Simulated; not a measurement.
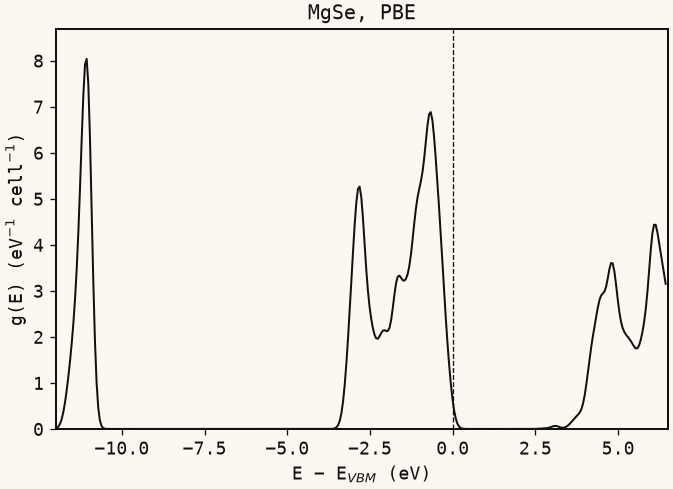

Density of states. Energies are counted from the top of the valence band. The curve is built from the levels of the k mesh with Gaussians 0.3 eV wide, which also blur the band edges.

System: MgSe, space group Cmc2_1, 4 atoms in the cell, wurtzite type, uniaxial (x) strain −2.0%.

```
Mg Se
1.0
     4.13624    0.00000    0.00000
    -2.06812    3.65706    0.00000
     0.00000    0.00000    6.81216
Mg Se
2 2
Cartesian
  0.0000 2.4383 -0.0057
  2.0681 1.2188 3.4004
  0.0000 2.4592 2.5602
  2.0681 1.1979 5.9663
```

Computed with an electronic-structure code: DFT, PBE, plane waves, PAW, no spin polarisation, 12×12×4 k mesh, 420 eV cutoff.

Question: Metal or insulator, going by the density of states?

Answer: There is a gap; over the k points computed it is 2.75 eV (direct among those points).

Question: How wide is the upper valence band?

Answer: The upper group of valence states starts about 3.3 eV under the valence-band top, with a gap beneath it; it holds about 12 electrons a cell.

Timing: the PBE single point behind this (4 atoms in its input) needed 12 s on 4 threads (processor not recorded). The program was a development build.
